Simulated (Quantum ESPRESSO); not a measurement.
**Projected density-of-states run, with input and output: RhPb (part 1 of 2)**

- system: RhPb (F-43m, 2 atoms in the cell)
- method: Kohn-Sham DFT of a periodic cell, PBE with rVV10, GBRV 1.5 PBEsol, no spin polarisation (Quantum ESPRESSO 7.5)

The structure was made by swapping elements on the sites of another compound; it need not be a known phase.

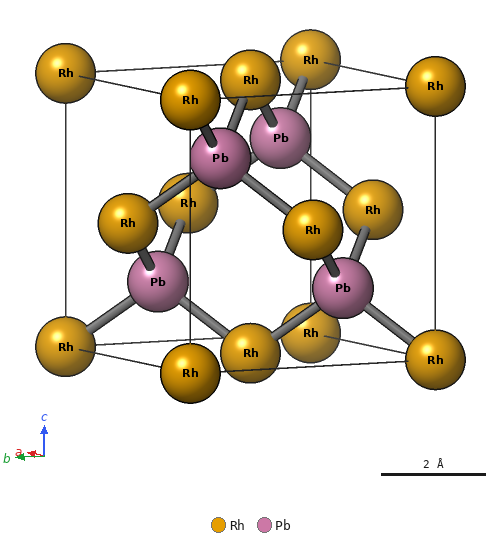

**Figure 1.** The structure as given in the input (ball-and-stick view of the cell 4 times as large as that of the calculation, set on its symmetry axes, seen at an oblique angle). An atom can appear more than once, as a periodic image.

**Results in brief**

| quantity | value |
| --- | --- |
| outcome | converged |
| space group (tolerance 0.01 Å) | F-43m (216) |
| electrons treated | 29 |
| free energy | −4560.3273 eV |
| Fermi energy | 16.981 eV |
| gap on the k-point mesh | none (metallic) |
| pressure | 73.20 GPa |
| largest force (length of the vector) | under 0.001 eV/Å |
| hardware | 1 thread of AMD EPYC (Zen 3), 24 GiB of memory available, shared host |
| wall time | 1.7 min |
| peak memory | 0.2 GiB |

**Remarks**

Settings chosen away from the usual ones: smearing set to tetrahedra_opt (from fermi-dirac); width removed; startingwfc set to random. Further notes kept with the run: potentials made for another functional; rVV10 parameter b fitted to another functional. Notes on the run: BEWARE:  force calculation with tetrahedra (not recommanded); BEWARE: stress calculation with tetrahedra (not recommanded); negative rho. Points of doubt noted for this run: potentials made for another functional; rvv10 parameter b fitted to another functional. Spin–orbit coupling is left out, which matters for Pb. The cell is under a pressure of 73 GPa at this level, so it is not at its equilibrium volume.

**The input**
```
&CONTROL
  calculation = 'scf'
  prefix = 'pwscf'
  outdir = './tmp'
  pseudo_dir = './pseudo'
  tprnfor = .true.
  tstress = .true.
  disk_io = 'low'
/
&SYSTEM
  ibrav = 0
  nat = 2
  ntyp = 2
  ecutwfc = 45
  ecutrho = 360
  nbnd = 22
  input_dft = 'sla+pw+pbx+pbc+vv10'
  occupations = 'tetrahedra_opt'
/
&ELECTRONS
  conv_thr = 4d-10
  electron_maxstep = 120
  mixing_beta = 0.5
  startingwfc = 'random'
/
ATOMIC_SPECIES
Rh   102.9055 rh_pbesol_v1.4.uspp.F.UPF
Pb   207.2000 pb_pbesol_v1.uspp.F.UPF
CELL_PARAMETERS angstrom
   0.0000000000    2.6568822500    2.6568822500
   2.6568822500    0.0000000000    2.6568822500
   2.6568822500    2.6568822500    0.0000000000
ATOMIC_POSITIONS crystal
Rh     0.0000000000    0.0000000000    0.0000000000
Pb     0.7500000000    0.7500000000    0.7500000000
K_POINTS automatic
9 9 9 0 0 0
```

**File nscf.in**
```
&CONTROL
  calculation = 'nscf'
  prefix = 'pwscf'
  outdir = './tmp'
  pseudo_dir = './pseudo'
  disk_io = 'low'
/
&SYSTEM
  ibrav = 0
  nat = 2
  ntyp = 2
  ecutwfc = 45
  ecutrho = 360
  nbnd = 22
  input_dft = 'sla+pw+pbx+pbc+vv10'
  occupations = 'tetrahedra_opt'
/
&ELECTRONS
  conv_thr = 1d-08
  electron_maxstep = 120
  mixing_beta = 0.5
  startingwfc = 'random'
/
ATOMIC_SPECIES
Rh   102.9055 rh_pbesol_v1.4.uspp.F.UPF
Pb   207.2000 pb_pbesol_v1.uspp.F.UPF
CELL_PARAMETERS angstrom
   0.0000000000    2.6568822500    2.6568822500
   2.6568822500    0.0000000000    2.6568822500
   2.6568822500    2.6568822500    0.0000000000
ATOMIC_POSITIONS crystal
Rh     0.0000000000    0.0000000000    0.0000000000
Pb     0.7500000000    0.7500000000    0.7500000000
K_POINTS automatic
14 14 14 0 0 0
```

**File projwfc.in**
```
&PROJWFC
  prefix = 'pwscf'
  outdir = './tmp'
  filpdos = 'p'
  Emin = 2
  Emax = 27
  DeltaE = 0.05
/
```

Launch command:
```bash
OMP_NUM_THREADS=1 pw.x -in pw.in > pw.out
OMP_NUM_THREADS=1 pw.x -in nscf.in > nscf.out
OMP_NUM_THREADS=1 projwfc.x -in projwfc.in > projwfc.out
```

**Log**
```
This program is part of the open-source Quantum ESPRESSO suite
     for quantum simulation of materials; please cite
         "P. Giannozzi et al., J. Phys.:Condens. Matter 21 395502 (2009);
         "P. Giannozzi et al., J. Phys.:Condens. Matter 29 465901 (2017);
         "P. Giannozzi et al., J. Chem. Phys. 152 154105 (2020);
          URL
     in publications or presentations arising from this work. More details at

     Message from routine iosys:
     BEWARE:  force calculation with tetrahedra (not recommanded)
     Message from routine iosys:
     BEWARE: stress calculation with tetrahedra (not recommanded)

     IMPORTANT: XC functional enforced from input :
     Exchange-correlation= SLA+PW+PBX+PBC+VV10
                           (   1   4   3   4  26   0   0)
     Any further DFT definition will be discarded
     Please, verify this is what you really want

     Message from routine setup:
     using ibrav=0 with symmetry is DISCOURAGED, use correct ibrav instead
     [opt_tetra]  Optimized tetrahedron method is used.

     G-vector sticks info
     --------------------
     sticks:   dense  smooth     PW     G-vecs:    dense   smooth      PW
     Sum        1261     637    199                29123    10369    1807

     Using Slab Decomposition

     bravais-lattice index     =            0
     lattice parameter (alat)  =       7.1005  a.u.
     unit-cell volume          =     253.1299 (a.u.)^3
     number of atoms/cell      =            2
     number of atomic types    =            2
     number of electrons       =        29.00
     number of Kohn-Sham states=           22
     kinetic-energy cutoff     =      45.0000  Ry
     charge density cutoff     =     360.0000  Ry
     scf convergence threshold =      4.0E-10
     mixing beta               =       0.5000
     number of iterations used =            8  plain     mixing
     Exchange-correlation= SLA+PW+PBX+PBC+VV10
                           (   1   4   3   4  26   0   0)

     celldm(1)=   7.100455  celldm(2)=   0.000000  celldm(3)=   0.000000
     celldm(4)=   0.000000  celldm(5)=   0.000000  celldm(6)=   0.000000

     crystal axes: (cart. coord. in units of alat)
               a(1) = (   0.000000   0.707107   0.707107 )
               a(2) = (   0.707107   0.000000   0.707107 )
               a(3) = (   0.707107   0.707107   0.000000 )

     reciprocal axes: (cart. coord. in units 2 pi/alat)
               b(1) = ( -0.707107  0.707107  0.707107 )
               b(2) = (  0.707107 -0.707107  0.707107 )
               b(3) = (  0.707107  0.707107 -0.707107 )

     PseudoPot. # 1 for Rh read from file:
     rh_pbesol_v1.4.uspp.F.UPF
     Pseudo is Ultrasoft + core correction, Zval = 15.0
     Generated by new atomic code, or converted to UPF format
     Using radial grid of  969 points,  7 beta functions with:
                l(1) =   0
                l(2) =   0
                l(3) =   1
                l(4) =   1
                l(5) =   2
                l(6) =   2
                l(7) =   2
     Q(r) pseudized with  8 coefficients,  rinner =    1.200   1.200   1.200
                                                       1.200   1.200

     PseudoPot. # 2 for Pb read from file:
     pb_pbesol_v1.uspp.F.UPF
     Pseudo is Ultrasoft + core correction, Zval = 14.0
     Generated by new atomic code, or converted to UPF format
     Using radial grid of  899 points,  6 beta functions with:
                l(1) =   0
                l(2) =   0
                l(3) =   1
                l(4) =   1
                l(5) =   2
                l(6) =   2
     Q(r) pseudized with  6 coefficients,  rinner =    1.000   1.000   1.000
                                                       1.000   1.000

     atomic species   valence    mass     pseudopotential
     Rh               15.00   102.90550     Rh( 1.00)
     Pb               14.00   207.20000     Pb( 1.00)

     24 Sym. Ops. (no inversion) found

   Cartesian axes

     site n.     atom                  positions (alat units)
         1        Rh     tau(   1) = (   0.0000000   0.0000000   0.0000000  )
         2        Pb     tau(   2) = (   1.0606602   1.0606602   1.0606602  )

     number of k points=    35 (tetrahedron method)
                       cart. coord. in units 2pi/alat
        k(    1) = (   0.0000000   0.0000000   0.0000000), wk =   0.0027435
        k(    2) = (   0.0785674   0.0785674  -0.0785674), wk =   0.0219479
        k(    3) = (   0.1571348   0.1571348  -0.1571348), wk =   0.0219479
        k(    4) = (   0.2357023   0.2357023  -0.2357023), wk =   0.0219479
        k(    5) = (   0.3142697   0.3142697  -0.3142697), wk =   0.0219479
        k(    6) = (   0.1571348   0.0000000  -0.0000000), wk =   0.0164609
        k(    7) = (   0.2357023   0.0785674  -0.0785674), wk =   0.0658436
        k(    8) = (   0.3142697   0.1571348  -0.1571348), wk =   0.0658436
        k(    9) = (   0.3928371   0.2357023  -0.2357023), wk =   0.0658436
        k(   10) = (  -0.2357023  -0.3928371   0.3928371), wk =   0.0658436
        k(   11) = (  -0.1571348  -0.3142697   0.3142697), wk =   0.0658436
        k(   12) = (  -0.0785674  -0.2357023   0.2357023), wk =   0.0658436
        k(   13) = (  -0.0000000  -0.1571348   0.1571348), wk =   0.0329218
        k(   14) = (   0.3142697   0.0000000  -0.0000000), wk =   0.0164609
        k(   15) = (   0.3928371   0.0785674  -0.0785674), wk =   0.0658436
        k(   16) = (   0.4714045   0.1571348  -0.1571348), wk =   0.0658436
        k(   17) = (  -0.1571348  -0.4714045   0.4714045), wk =   0.0658436
        k(   18) = (  -0.0785674  -0.3928371   0.3928371), wk =   0.0658436
        k(   19) = (   0.0000000  -0.3142697   0.3142697), wk =   0.0329218
        k(   20) = (   0.4714045   0.0000000  -0.0000000), wk =   0.0164609
        k(   21) = (   0.5499719   0.0785674  -0.0785674), wk =   0.0658436
        k(   22) = (  -0.0785674  -0.5499719   0.5499719), wk =   0.0658436
        k(   23) = (  -0.0000000  -0.4714045   0.4714045), wk =   0.0329218
        k(   24) = (   0.6285394   0.0000000  -0.0000000), wk =   0.0164609
        k(   25) = (   0.0000000  -0.6285394   0.6285394), wk =   0.0329218
        k(   26) = (   0.3142697   0.1571348  -0.0000000), wk =   0.0658436
        k(   27) = (   0.3928371   0.2357023  -0.0785674), wk =   0.1316872
        k(   28) = (  -0.2357023  -0.3928371   0.5499719), wk =   0.1316872
        k(   29) = (   0.4714045   0.1571348  -0.0000000), wk =   0.0658436
        k(   30) = (  -0.1571348  -0.4714045   0.6285394), wk =   0.1316872
        k(   31) = (  -0.0785674  -0.3928371   0.5499719), wk =   0.1316872
        k(   32) = (   0.0000000  -0.3142697   0.4714045), wk =   0.0658436
        k(   33) = (  -0.0785674  -0.5499719   0.7071068), wk =   0.0658436
        k(   34) = (  -0.0000000  -0.4714045   0.6285394), wk =   0.0658436
        k(   35) = (  -0.0785674  -0.3928371   0.7071068), wk =   0.0658436

     Dense  grid:    29123 G-vectors     FFT dimensions: (  45,  45,  45)

     Smooth grid:    10369 G-vectors     FFT dimensions: (  32,  32,  32)

     Check: negative core charge=   -0.000001

     Initial potential from superposition of free atoms

     starting charge      28.4978, renormalised to      29.0000

     negative rho (up, down):  6.974E-02 0.000E+00

Carrying out rVV10 run using the following parameters:
Nqs =      20    Nr_points =    1024   r_max =   100.000
b_value =  6.30000    beta =  0.00901
     q_mesh =  0.00010000  0.00030000  0.00058939  0.00100810
               0.00161396  0.00249058  0.00375900  0.00559430
               0.00824984  0.01209221  0.01765183  0.02569619
               0.03733578  0.05417739  0.07854596  0.11380545
               0.16482331  0.23864234  0.34545298  0.50000000

Gradients computed in Reciprocal space

     Starting wfcs are random

     Self-consistent Calculation

     iteration #  1     ecut=    45.00 Ry     beta= 0.50
     Davidson diagonalization with overlap
     ethr =  1.00E-02,  avg # of iterations =  8.3

     Threshold (ethr) on eigenvalues was too large:
     Diagonalizing with lowered threshold

     Davidson diagonalization with overlap
     ethr =  2.93E-04,  avg # of iterations =  3.2

     negative rho (up, down):  7.114E-02 0.000E+00

     total energy              =    -335.15793418 Ry
     estimated scf accuracy    <       0.08344921 Ry

     iteration #  2     ecut=    45.00 Ry     beta= 0.50
     Davidson diagonalization with overlap
     ethr =  2.88E-04,  avg # of iterations =  2.0

     negative rho (up, down):  7.257E-02 0.000E+00

     total energy              =    -335.17310138 Ry
     estimated scf accuracy    <       0.00406409 Ry

     iteration #  3     ecut=    45.00 Ry     beta= 0.50
     Davidson diagonalization with overlap
     c_bands:  1 eigenvalues not converged
     ethr =  1.40E-05,  avg # of iterations = 12.1

     negative rho (up, down):  7.271E-02 0.000E+00

     total energy              =    -335.17761720 Ry
     estimated scf accuracy    <       0.00164288 Ry

     iteration #  4     ecut=    45.00 Ry     beta= 0.50
     Davidson diagonalization with overlap
     ethr =  5.67E-06,  avg # of iterations =  2.2

     negative rho (up, down):  7.277E-02 0.000E+00

     total energy              =    -335.17780757 Ry
     estimated scf accuracy    <       0.00043813 Ry

     iteration #  5     ecut=    45.00 Ry     beta= 0.50
     Davidson diagonalization with overlap
     ethr =  1.51E-06,  avg # of iterations =  2.3

     negative rho (up, down):  7.290E-02 0.000E+00

     total energy              =    -335.17787305 Ry
     estimated scf accuracy    <       0.00001550 Ry

     iteration #  6     ecut=    45.00 Ry     beta= 0.50
     Davidson diagonalization with overlap
     ethr =  5.34E-08,  avg # of iterations =  2.4

     negative rho (up, down):  7.298E-02 0.000E+00

     total energy              =    -335.17787627 Ry
     estimated scf accuracy    <       0.00000114 Ry

     iteration #  7     ecut=    45.00 Ry     beta= 0.50
     Davidson diagonalization with overlap
     ethr =  3.94E-09,  avg # of iterations =  3.9

     negative rho (up, down):  7.299E-02 0.000E+00

     total energy              =    -335.17787664 Ry
     estimated scf accuracy    <       0.00000005 Ry

     iteration #  8     ecut=    45.00 Ry     beta= 0.50
     Davidson diagonalization with overlap
     ethr =  1.68E-10,  avg # of iterations =  2.3

     negative rho (up, down):  7.299E-02 0.000E+00

     total energy              =    -335.17787665 Ry
     estimated scf accuracy    <          9.3E-09 Ry

     iteration #  9     ecut=    45.00 Ry     beta= 0.50
     Davidson diagonalization with overlap
     ethr =  3.20E-11,  avg # of iterations =  2.5

     negative rho (up, down):  7.299E-02 0.000E+00

     End of self-consistent calculation

          k = 0.0000 0.0000 0.0000 (  1243 PWs)   bands (ev):

   -29.2496 -29.2496 -29.2496  -0.2364  -0.2364  -0.2364  -0.1853  -0.1853
     5.0463  13.0526  13.0526  13.0526  15.0525  15.0525  23.8531  25.1033
    26.2957  26.2957  26.2957  27.0647  27.0647  27.0647

          k = 0.0786 0.0786-0.0786 (  1297 PWs)   bands (ev):

   -29.2513 -29.2495 -29.2495  -0.2590  -0.2590  -0.2502  -0.1575  -0.1575
     5.2401  12.8919  13.1147  13.1147  15.0135  15.0135  23.0983  24.7828
    25.1555  25.4572  25.4572  27.0192  27.6800  27.6800

          k = 0.1571 0.1571-0.1571 (  1311 PWs)   bands (ev):

   -29.2557 -29.2492 -29.2492  -0.2875  -0.2767  -0.2767  -0.1266  -0.1266
     5.7809  12.5479  13.2560  13.2560  14.9511  14.9511  20.4356  24.2876
    24.2876  24.5621  25.1040  27.3031  28.1156  28.1156

          k = 0.2357 0.2357-0.2357 (  1284 PWs)   bands (ev):

   -29.2605 -29.2488 -29.2488  -0.3334  -0.2713  -0.2713  -0.1171  -0.1171
     6.5093  12.2939  13.3705  13.3705  14.9682  14.9682  17.9139  23.2592
    23.2592  24.1970  25.0704  28.0849  28.1850  28.1850

          k = 0.3143 0.3143-0.3143 (  1293 PWs)   bands (ev):

   -29.2637 -29.2486 -29.2486  -0.3652  -0.2551  -0.2551  -0.1239  -0.1239
     7.0760  12.2871  13.4075  13.4075  15.0469  15.0469  16.2545  22.6419
    22.6419  23.9437  25.0633  28.1668  28.1668  28.4539

          k = 0.1571 0.0000-0.0000 (  1299 PWs)   bands (ev):

   -29.2519 -29.2494 -29.2494  -0.3012  -0.2352  -0.2352  -0.1647  -0.1480
     5.3046  12.8031  13.1622  13.1622  14.9825  15.0080  23.5467  24.2403
    24.2403  25.0785  25.7500  26.2850  28.3398  28.3398

          k = 0.2357 0.0786-0.0786 (  1308 PWs)   bands (ev):

   -29.2552 -29.2493 -29.2492  -0.3349  -0.2535  -0.2425  -0.1355  -0.1264
     5.7311  12.5264  13.2757  13.3155  14.9131  14.9511  21.3771  23.0781
    23.6878  25.0492  25.3975  26.3544  28.2273  28.9082

          k = 0.3143 0.1571-0.1571 (  1298 PWs)   bands (ev):

   -29.2594 -29.2494 -29.2488  -0.3476  -0.2897  -0.2449  -0.1164  -0.1098
     6.4073  12.2973  13.3440  13.4640  14.9345  14.9441  18.7036  22.2084
    22.7995  24.6517  25.0710  27.8397  28.4327  29.1590

          k = 0.3928 0.2357-0.2357 (  1293 PWs)   bands (ev):

   -29.2627 -29.2496 -29.2485  -0.3640  -0.2921  -0.2467  -0.1106  -0.1103
     7.0527  12.3044  13.3507  13.5034  15.0221  15.0797  16.6394  21.8183
    21.8295  24.2766  25.0626  28.3118  29.0293  29.6458

          k =-0.2357-0.3928 0.3928 (  1288 PWs)   bands (ev):

   -29.2635 -29.2497 -29.2485  -0.3723  -0.2673  -0.2661  -0.1212  -0.1016
     7.2578  12.4166  13.3224  13.4711  15.0444  15.1721  15.9967  21.2037
    22.1146  24.2221  25.0622  28.2491  28.7345  30.0755
```
